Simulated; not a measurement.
## What a change does: geometry relaxation on ZnO

System: ZnO (Fm-3m, 2 atoms in the cell).
Method of the first run: DFT, r2SCAN, plane waves, PAW, no spin polarisation.

The structure was built on a prototype by a generator. The geometry comes from this level: PBE. Text and figures count atoms from 1; the logs count them from 0 in places.

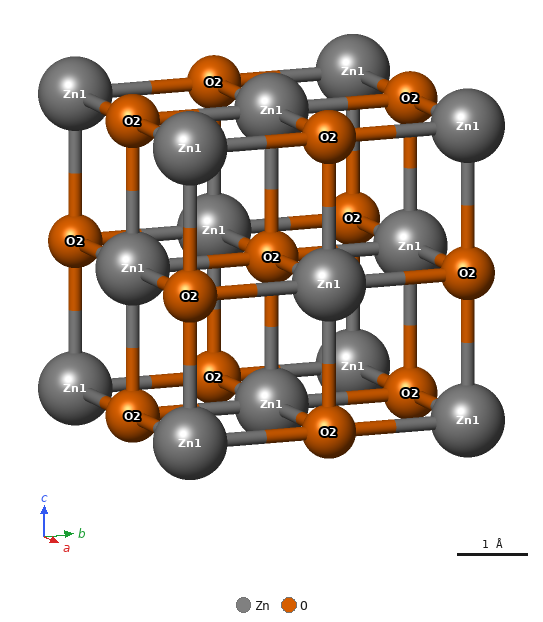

Fig. 1: The structure as given in the input (ball-and-stick view of the cell 4 times as large as that of the calculation, set on its symmetry axes, seen slightly off an axis; atoms are numbered from 1 in the order of the input).

### Input, the first run
```yaml
crystal:
  lattice:
    - [0.0, 2.1650699456, 2.1650699456]
    - [2.1650699456, 0.0, 2.1650699456]
    - [2.1650699456, 2.1650699456, 0.0]
  atoms:
    - { symbol: Zn, position: [0.0, 0.0, 0.0] }
    - { symbol: O, position: [0.5, 0.5, 0.5] }
kpoints:
  mp_grid: { grid: [10, 10, 10] }
hamiltonian:
  xc: r2scan
scf:
  occupations: { method: fermi_dirac, width: 0.02 }
relax:
  f_tol: 0.005
  cell: {}
```

Command:
```bash
dft run input.yaml --threads 2 --pin off --max-ram 2211MiB --backend cpu --events-out ev --progress --plain --runs-dir out
```

Hardware: 2 threads of an Arm (aarch64) CPU, shared host.

### Output, shortened to warnings, some set-up lines, iterations and results (the first run)
```
Basis set: ecut = 500 eV, 531 PW (Γ), exchange–correlation on 96×96×96 points (64 copies of the dense FFT grid, shifted against one another)
Symmetry: 48 space group operations
k-points: 47 of 1000
Initial density: superposition of atomic densities (neutral atoms: chi_scale 0, normalization atom), corrected by the library's trained network
[...]
SCF iter   1: F=—  HF=-3894.692769 eV  |F-HF|=—  |Δ(HF+E_count)|=         —  Δρ=2.32e-2  dr2=5.37e-2  dr2_τ=4.30e-2  ethr=1.77e-3  ⟨swp⟩=5.1  Hψ=3319  notcnv=0
SCF iter   2: F=—  HF=-3894.700346 eV  |F-HF|=—  |Δ(HF+E_count)|=   7.58e-3  Δρ=4.50e-3  dr2=2.26e-3  dr2_τ=5.16e-4  ethr=2.98e-4  ⟨swp⟩=2.4  Hψ=1562  notcnv=0
SCF iter   3: F=—  HF=-3894.698896 eV  |F-HF|=—  |Δ(HF+E_count)|=   1.45e-3  Δρ=4.54e-3  dr2=1.54e-3  dr2_τ=1.02e-4  ethr=1.25e-5  ⟨swp⟩=2.3  Hψ=1192  notcnv=0
SCF iter   4: F=—  HF=-3894.699005 eV  |F-HF|=—  |Δ(HF+E_count)|=   1.09e-4  Δρ=2.17e-3  dr2=8.96e-4  dr2_τ=8.30e-5  ethr=8.55e-6  ⟨swp⟩=2.9  Hψ=1216  notcnv=0
SCF iter   5: F=—  HF=-3894.698790 eV  |F-HF|=—  |Δ(HF+E_count)|=   2.15e-4  Δρ=1.20e-4  dr2=1.27e-6  dr2_τ=6.03e-7  ethr=4.98e-6  ⟨swp⟩=2.2  Hψ=950  notcnv=0
[... 28 lines ...]
SCF iter   4: F=—  HF=-3894.720338 eV  |F-HF|=—  |Δ(HF+E_count)|=   5.61e-8  Δρ=4.66e-6  dr2=9.27e-10  dr2_τ=5.16e-10  ethr=1.04e-9  ⟨swp⟩=2.3  Hψ=995  notcnv=0
SCF iter   5: F=—  HF=-3894.720338 eV  |F-HF|=—  |Δ(HF+E_count)|=  7.89e-10  Δρ=2.71e-6  dr2=2.25e-10  dr2_τ=1.56e-10  ethr=5.15e-12  ⟨swp⟩=2.1  Hψ=1011  notcnv=0
SCF iter   6: F=-3894.720338 eV  HF=-3894.720338 eV  |F-HF|=2.68e-11  |Δ(HF+E_count)|=  4.49e-10  Δρ=6.12e-7  dr2=9.29e-12  dr2_τ=1.19e-11  ethr=1.00e-12  ⟨swp⟩=4.1  Hψ=3020  …
SCF 5 converged in 6 iterations: F = -3894.720338 eV  dr2 = 9.29e-12
relax step   5: F+E_penalty+E_count = -3894.72033784 eV  Δ(F+E_penalty+E_count) = +7.087e-4 eV  max|allowed force component| = 7.133e-30 eV/Å  Δτ_max = 0.0000 Å  P = -0.001 …
basis re-selected at this cell: Δ(F+E_penalty+E_count) = +7.087e-4 eV, ΔP = +0.010 GPa vs the last step (what re-selecting the basis moved, of the pressure what is left beyond the Pulay correction that the steps carried, after the strain that the cell walked since its last selection, with what the …
SCF converged after 6 iterations
Free energy (F): -3894.720338 eV
Harris-Foulkes:  -3894.720338 eV  (|F-HF|=2.68e-11)
Internal energy: -3894.720338 eV  (E = F + TS)
E sigma→0 (E₀):  -3894.720338 eV
Fermi energy:    10.621312 eV
--- Per-component energies (eV) ---
  E_band       = 73.592448
  E_kinetic    = 307.407619
  E_local      = -1709.886748  (includes V_loc(G=0)·N_el)
  E_nonlocal   = 673.509084
  E_hartree    = 705.131257
  E_xc         = -196.560023
  E_vxc        = -157.888068  (∫ρ·V_xc dr)
  E_paw        = -2017.031434  (= ΣΔE_a)
  E_vpaw       = -459.185390  (= ΣTr[D̂ρ^β])
  E_aug_tail   = 0.001116  (compensation charges beyond the density's cutoff)
  E_vtau       = 9.372387  (kinetic-family band-sum trace: ∫τ·v_τ [+ j·A + Jᵃ·Aᵃ] dr)
  E_ewald      = -1657.076649
  E_core_change = -0.214560  (= ΣΔE_core)
  E_smearing   = -0.000000  (= −TS)
  E_closure    = 0.000000  (closes the sum)
  Σ components = -3894.720338   (vs F -3894.720338, Δ=0.00e0)
--- Forces (eV/Å), atoms counted from 1 ---
  atom   1  Zn    -0.00000000     0.00000000     0.00000000
  atom   2  O      0.00000000    -0.00000000     0.00000000
  max |Σ_I F_I| component: 1.31e-29 eV/Å
--- Stress (GPa, compression-positive) ---
       -0.000689      -0.000000      -0.000000
       -0.000000      -0.000689      -0.000000
       -0.000000      -0.000000      -0.000689
  P = ⅓ Tr σ = -0.0007 GPa (-0.007 kbar)
--- Relaxed structure (4 steps of the walk, 4 accepted, 1 SCFs on fresh bases) ---
  F+E_penalty+E_count = -3894.72033784 eV   max|allowed force component| = 7.133e-30 eV/Å   (the final SCF, on the basis selected at the relaxed cell)
  cell:  # Å, volume = 19.4300 Å³
    - [4.967987732073199e-34, 2.133770397162366, 2.133770397162366]
    - [2.133770397162366, -2.388455640419809e-36, 2.133770397162366]
    - [2.133770397162366, 2.133770397162366, -2.5715705728519934e-34]
  atoms:
    - { symbol: Zn, position: [2.359650324304895e-47, 2.0848741243994942e-36, 9.9610652611214e-36] }
    - { symbol: O, position: [0.5, 0.5, 0.5] }
```

The second run used a changed input.

### The two runs side by side

| quantity | the first run | the second run |
| --- | --- | --- |
| outcome | converged | converged |
| free energy per atom (eV) | −1947.3602 | −1900.8752 |
| pressure (GPa) | 0.00 | −0.01 |
| volume per atom (Å³) | 9.72 | 9.35 |
| largest force (eV/Å) | 0.000 | 0.000 |
| SCF iterations | 28 | 42 |
| irreducible k-points | 47 | 47 |
| wall time (shared host) | 5.5 s | 4.2 s |

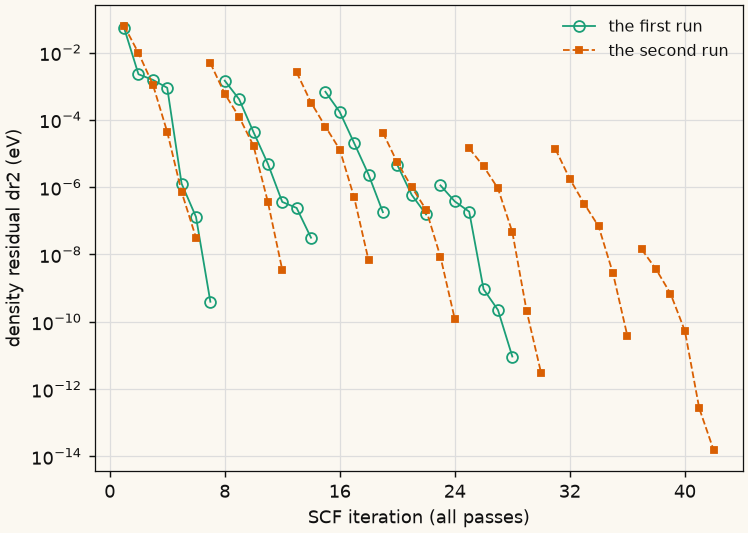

Fig. 2: Convergence of the two runs: density residual dr2 against the SCF iteration. A break in a curve parts two SCF passes. The first run takes 28 iterations in all, and the second run takes 42.

What was changed in the input?

The change (lines with − go, lines with + come):
```diff
-  xc: r2scan
+  xc: lda
```

The total energies belong to different methods, so their difference says nothing on which is more stable or more accurate. The volume per atom goes from 9.72 to 9.35 Å³. The functional changes from r2SCAN to LDA. The SCF takes 42 iterations over all geometry steps against 28. The default cutoff goes from 500 to 420 eV with the change.

### Output, shortened to warnings, some set-up lines, iterations and results (the second run)
```
Basis set: ecut = 420 eV, 411 PW (Γ)
Symmetry: 48 space group operations
k-points: 47 of 1000
Initial density: superposition of atomic densities (neutral atoms: chi_scale 0, normalization atom), corrected by the library's trained network
[...]
SCF iter   1: F=—  HF=-3801.690516 eV  |F-HF|=—  |Δ(HF+E_count)|=         —  Δρ=1.89e-2  dr2=6.21e-2  ethr=1.77e-3  ⟨swp⟩=5.1  Hψ=3248  notcnv=0
SCF iter   2: F=—  HF=-3801.676332 eV  |F-HF|=—  |Δ(HF+E_count)|=   1.42e-2  Δρ=6.51e-3  dr2=9.67e-3  ethr=3.45e-4  ⟨swp⟩=2.0  Hψ=1164  notcnv=0
SCF iter   3: F=—  HF=-3801.674321 eV  |F-HF|=—  |Δ(HF+E_count)|=   2.01e-3  Δρ=3.59e-3  dr2=1.12e-3  ethr=5.37e-5  ⟨swp⟩=2.1  Hψ=1106  notcnv=0
SCF iter   4: F=—  HF=-3801.673675 eV  |F-HF|=—  |Δ(HF+E_count)|=   6.46e-4  Δρ=7.60e-4  dr2=4.37e-5  ethr=6.24e-6  ⟨swp⟩=2.0  Hψ=1256  notcnv=0
SCF iter   5: F=—  HF=-3801.673665 eV  |F-HF|=—  |Δ(HF+E_count)|=   9.69e-6  Δρ=9.19e-5  dr2=7.19e-7  ethr=2.43e-7  ⟨swp⟩=2.6  Hψ=1077  notcnv=0
[... 46 lines ...]
SCF iter   4: F=—  HF=-3801.750344 eV  |F-HF|=—  |Δ(HF+E_count)|=  5.50e-10  Δρ=8.97e-7  dr2=5.37e-11  ethr=3.82e-12  ⟨swp⟩=2.0  Hψ=979  notcnv=0
SCF iter   5: F=-3801.750344 eV  HF=-3801.750344 eV  |F-HF|=4.55e-13  |Δ(HF+E_count)|=  5.00e-12  Δρ=7.85e-8  dr2=2.69e-13  ethr=1.00e-12  ⟨swp⟩=1.1  Hψ=631  notcnv=0
SCF iter   6: F=-3801.750344 eV  HF=-3801.750344 eV  |F-HF|=4.55e-13  |Δ(HF+E_count)|=    0.00e0  Δρ=1.60e-8  dr2=1.54e-14  ethr=1.00e-12  ⟨swp⟩=3.6  Hψ=2383  notcnv=0
SCF 7 converged in 6 iterations: F = -3801.750344 eV  dr2 = 1.54e-14
relax step   7: F+E_penalty+E_count = -3801.75034352 eV  Δ(F+E_penalty+E_count) = +2.510e-4 eV  max|allowed force component| = 4.733e-30 eV/Å  Δτ_max = 0.0000 Å  P = -0.013 …
basis re-selected at this cell: Δ(F+E_penalty+E_count) = +2.510e-4 eV, ΔP = -0.013 GPa vs the last step (what re-selecting the basis moved, of the pressure what is left beyond the Pulay correction that the steps carried, after the strain that the cell walked since its last selection, with what the …
SCF converged after 6 iterations
Free energy (F): -3801.750344 eV
Harris-Foulkes:  -3801.750344 eV  (|F-HF|=4.55e-13)
Internal energy: -3801.750344 eV  (E = F + TS)
E sigma→0 (E₀):  -3801.750344 eV
Fermi energy:    11.052234 eV
--- Per-component energies (eV) ---
  E_band       = 85.369674
  E_kinetic    = 307.113559
  E_local      = -1673.737027  (includes V_loc(G=0)·N_el)
  E_nonlocal   = 674.229579
  E_hartree    = 684.846741
  E_xc         = -207.601780
  E_vxc        = -146.384211  (∫ρ·V_xc dr)
  E_paw        = -1909.721201  (= ΣΔE_a)
  E_vpaw       = -445.547737  (= ΣTr[D̂ρ^β])
  E_aug_tail   = 0.002030  (compensation charges beyond the density's cutoff)
  E_ewald      = -1678.536307
  E_core_change = 1.654063  (= ΣΔE_core)
  E_smearing   = -0.000000  (= −TS)
  E_closure    = 0.000000  (closes the sum)
  Σ components = -3801.750344   (vs F -3801.750344, Δ=0.00e0)
--- Forces (eV/Å), atoms counted from 1 ---
  atom   1  Zn    -0.00000000     0.00000000     0.00000000
  atom   2  O      0.00000000    -0.00000000    -0.00000000
  max |Σ_I F_I| component: 8.41e-30 eV/Å
--- Stress (GPa, compression-positive) ---
       -0.013387       0.000000       0.000000
        0.000000      -0.013387       0.000000
        0.000000      -0.000000      -0.013387
  P = ⅓ Tr σ = -0.0134 GPa (-0.134 kbar)
--- Relaxed structure (5 steps of the walk, 5 accepted, 2 SCFs on fresh bases) ---
  F+E_penalty+E_count = -3801.75034352 eV   max|allowed force component| = 4.733e-30 eV/Å   (the final SCF, on the basis selected at the relaxed cell)
  cell:  # Å, volume = 18.6943 Å³
    - [4.267351041955069e-34, 2.106490687342207, 2.106490687342207]
    - [2.106490687342207, 7.133543881648815e-34, 2.106490687342207]
    - [2.106490687342207, 2.106490687342207, 8.725824606333699e-34]
  atoms:
    - { symbol: Zn, position: [-7.412885775745816e-36, 4.6330536098420764e-36, 7.412885775745185e-36] }
    - { symbol: O, position: [0.5, 0.5, 0.5] }
```
